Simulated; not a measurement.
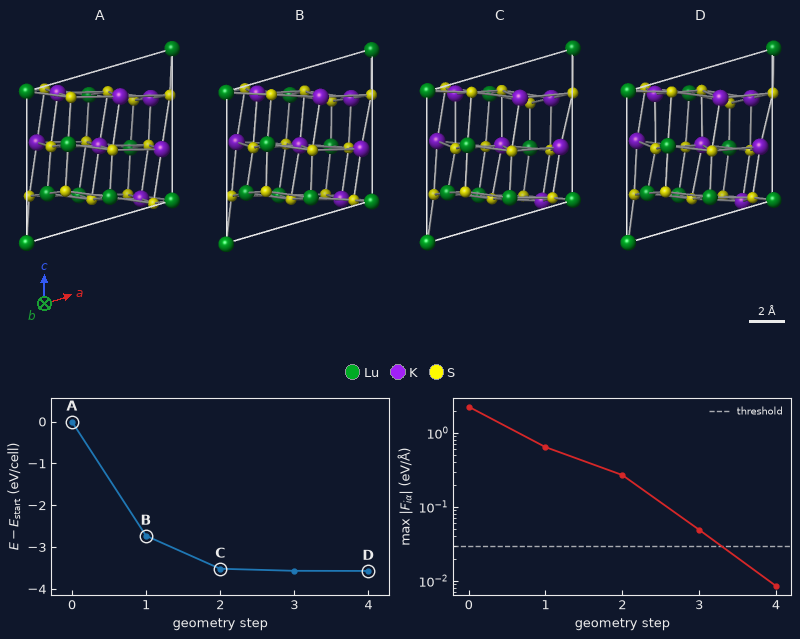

Frames of a relaxation of a defect cell of composition KLuS2, marked on the history of the run. A ball-and-stick model of the cell of the calculation, seen along the b axis.

Atoms near the defect were shaken at random by about 0.03 Å in each direction, so part of the fall in energy undoes that.

The calculation used DFT PBE, scalar-relativistic, plane waves, PAW. (plane-wave cutoff 420 eV; k-point mesh 2 × 2 × 2; occupations gaussian; smearing width 0.02 eV; mesh shifted by (0.5, 0.5, 0.5); no spin polarisation; atoms relaxed in a fixed cell; force threshold 0.03 eV/Å; at most 40 steps)

Describe the path.

The largest moves, 0.38 Å, are those of S atoms. Largest moves by element: S 0.38 Å, K 0.18 Å, Lu 0.11 Å. The lattice vectors keep their values. Among the contacts that change: Lu–S 2.720 → 3.135 Å, K–S 2.648 → 3.021 Å, Lu–S 3.203 → 2.859 Å, K–S 2.685 → 3.021 Å. Bond angles that change, for instance: S–K–S 102.9° → 88.4°, S–K–S 76.1° → 90.1°, S–K–S 179.9° → 166.0°. After 4 geometry steps the energy has fallen by 3.569 eV per cell of the calculation. The largest force component goes from 2.3 to 0.0086 eV/Å. The run took 39 s on 8 threads of AMD EPYC 9R45 96-Core Processor (Zen 5), on a shared host, peak memory 2.8 GiB. From step 0 to 1: S atoms move most (0.19 Å), energy −2.729 eV per cell of the calculation. From step 1 to 2: S atoms move most (0.19 Å), energy −0.788 eV per cell of the calculation. From step 2 to 4: Lu atoms move most (0.05 Å), energy −52.4 meV per cell of the calculation.
